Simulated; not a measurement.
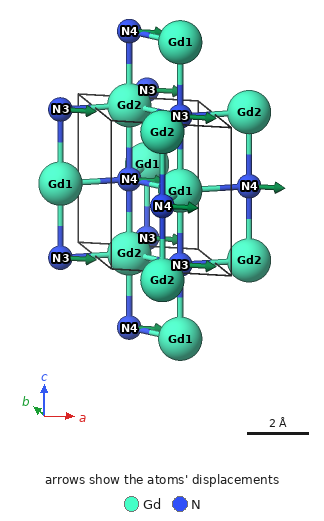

One vibrational mode of a crystal of GdN (a generated structure) at the zone centre. The green arrows give the relative displacements of the atoms. A ball-and-stick model of the cell of the calculation, seen slightly off an axis.

Level of theory: DFT PBE, scalar-relativistic, plane waves, PAW. Set-up: plane-wave cutoff 420 eV; k-point mesh 12 × 12 × 6; occupations gaussian; smearing width 0.02 eV; collinear spin.

Frequencies are those without the non-analytic (LO–TO) term.

**Give the symmetry, activity and frequency of this mode.**

This is the E₁u mode (doubly degenerate; one member of the set is drawn) at 380 cm⁻¹, the highest optical level (1 lower level is imaginary, so the structure is unstable), infrared-active by symmetry. The N sublattice moves against the Gd sublattice, along a; it stretches short Gd–N bonds (2.36 Å); the kinetic energy is shared as N 92 %, Gd 8 %. Its infrared intensity is 79 (D/Å)²/amu for the set.

Time and hardware: the PBE phonon run behind this took 10 min on 4 threads of Arm Neoverse V2, with a peak memory of 3.9 GiB. Command: `dft run input.yaml --threads 4 --pin off --max-ram 8192MiB --backend cpu --events-out ev --progress --plain --runs-dir out`. The host was shared, so the time is rough. The program was a development build.
